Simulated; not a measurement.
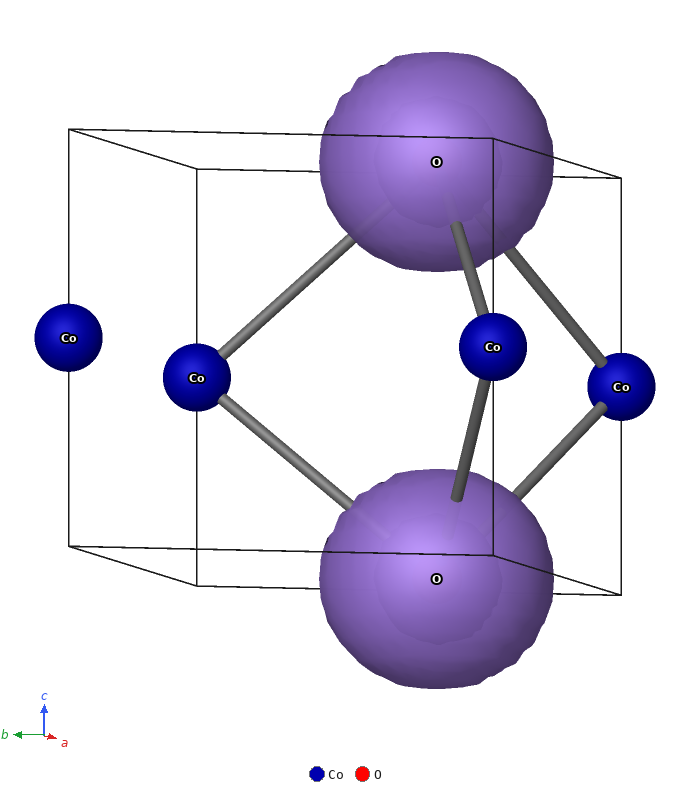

The picture shows: CoO. Isosurface of the ELF at 0.75 (purple), seen at an oblique angle. Core shells and regions of very low density are left out. Sticks mark near contacts.

Space group P-6m2; a generated structure, not necessarily the stable one; computed pressure about −7 GPa in this cell; spin-polarised.

All numbers below come from Kohn-Sham DFT of a periodic cell, PBE, built-in PAW.

Core electrons are frozen (PAW), and the valence fields are smoothed inside the atomic spheres.

Input

```
crystal:
  lattice:
    - [2.8656707157, 0.0, 0.0]
    - [-1.4328404237, 2.4817440913, 0.0]
    - [0.0, 0.0, 2.7575362126]
  atoms:
    - { symbol: Co, position: [0.0, 0.0, 0.5], spin: 2.0 }
    - { symbol: O, position: [0.66667, 0.33333, 0.0] }
hamiltonian:
  xc: pbe
  pseudopotentials: { kind: paw }
magnetization:
  spin_polarized: true
kpoints:
  mp_grid: { grid: [11, 11, 10] }
scf:
  occupations: { method: fermi_dirac, width: 0.05 }
output:
  forces: true
  stress: true
  eigenvalues: true
  write_density: true
  write_potential: true
  elf: true
  volumetric_format: npy
```

Command:

```sh
dft run input.yaml --threads 2 --pin off --max-ram 5632MiB --backend cpu --events-out ev --progress --plain --runs-dir out
```

Below, planes, directions and counts refer to the conventional cell (a = 2.87 Å, b = 2.87 Å, c = 2.76 Å, α = 90.00°, β = 90.00°, γ = 120.00°).

Q: Where are the electrons localised?

A: At this value the surface marks out one region wrapped around O (its valence shell), counted in one cell of 2 atoms. Regions shared between cells count once. Profiles from the grid: Co–O (2.15 Å): the ELF peaks at about 0.80 in the valence shell of O, 0.6 Å from its nucleus, and is about 0.15 at the midpoint; no localised pair shows between them.
